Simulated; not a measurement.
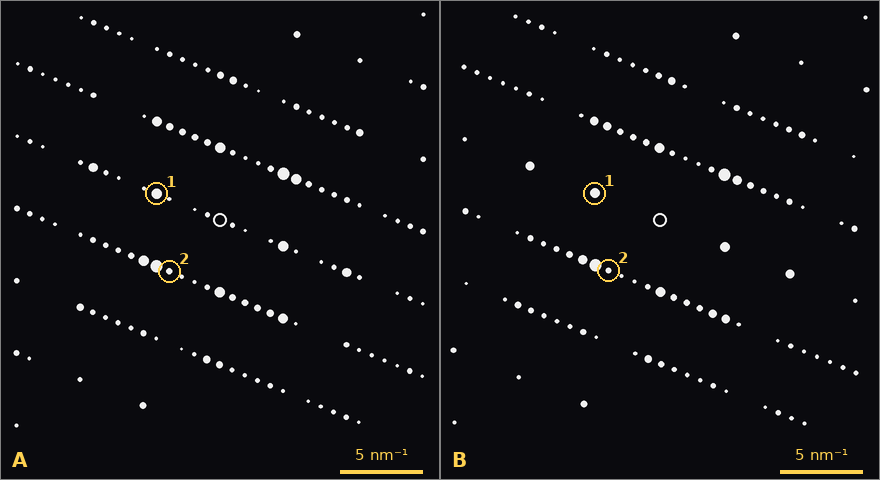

Kinematic electron diffraction patterns (300 kV, B = 0.5 Å², same scale) along [100] of the run's own cell, for the start and the end of one relaxation of LiH with DFT PBE, scalar-relativistic, plane waves, PAW. k mesh 9×9×3. The start is a generated model structure, and the relaxation ends in the nearest stationary point of its symmetry, not necessarily the ground state. Spot 1 is 0 0 -5 and spot 2 is 0 1 -2 in both.

Start structure:

```
CELL_PARAMETERS angstrom
2.83354 0.00000 0.00000
-1.41677 2.45392 0.00000
0.00000 0.00000 11.56790
ATOMIC_POSITIONS crystal
Li 0.00000 0.00000 0.00000
H 0.66667 0.33333 0.10000
Li 0.33333 0.66667 0.20000
H 0.66667 0.33333 0.30000
Li 0.00000 0.00000 0.40000
H 0.66667 0.33333 0.50000
Li 0.33333 0.66667 0.60000
H 0.00000 0.00000 0.70000
Li 0.66667 0.33333 0.80000
H 0.33333 0.66667 0.90000
```

Question: Which pattern belongs to the start structure, and which to the relaxed one?

Answer: B is the start: its cell gives d(1) = 2.314 Å, d(2) = 2.259 Å and an angle of 67.0°. A is the relaxed structure, with d(1) = 2.377 Å (+2.8 %), d(2) = 2.253 Å (-0.3 %) and 67.7°.

Question: Name reflections whose intensity changes strongly on relaxation.

Answer: 0 0 9, 0 0 1, 0 0 11 come into sight.

Question: Summarise the relaxation behind the change.

Answer: The volume changed by +1.1 % to 8.13 Å³ an atom; with the mean shift removed, the atoms moved by up to 0.11 Å relative to the cell; the space group stayed P-3m1 (No. 164); the free energy fell by 7.1 meV an atom. Relaxed cell: a = 2.811 Å, b = 2.811 Å, c = 11.887 Å, α = 90.00°, β = 90.00°, γ = 120.00°.

Run time: the PBE cell relaxation behind this (10 atoms in its input) took 18 s of wall time on one thread of Arm Neoverse V1, with a peak memory of 0.34 GiB. Command: `dft run input.yaml --threads 1 --pin off --max-ram 2560MiB --backend cpu --events-out ev --progress --plain --runs-dir out`. The host was shared, and the program was a development build.
